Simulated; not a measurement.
System: Cd, space group Im-3m (No. 229), 1 atom in the cell, bcc type.

```yaml
crystal:
  lattice:
    - [-1.80008, 1.80008, 1.80008]
    - [1.80008, -1.80008, 1.80008]
    - [1.80008, 1.80008, -1.80008]
  atoms:
    - { symbol: Cd, position: [0.00000, 0.00000, 0.00000] }
```

Method: DFT PBE, scalar-relativistic, plane waves, PAW, no spin polarisation, 16×16×16 k mesh, 600 eV cutoff, Gaussian smearing of 0.05 eV.

Predict the main features of the band structure. The path is Γ–H–N–Γ–P–H|P–N.

A metal: 2 bands cross the Fermi level along this path. Bands cross the Fermi level on Γ–H, H–N, N–Γ, Γ–P and P–N, and not on P–H. At P the nearest levels lie 8.53 eV below and 0.78 eV above the Fermi level.

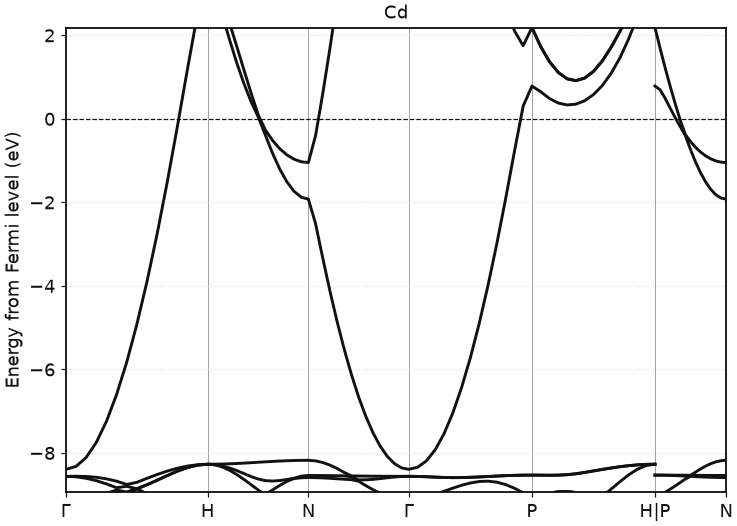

Band structure. Energies are counted from the Fermi level.

The PBE single point behind this took 13 s on 2 threads (processor not recorded). The program was a development build.
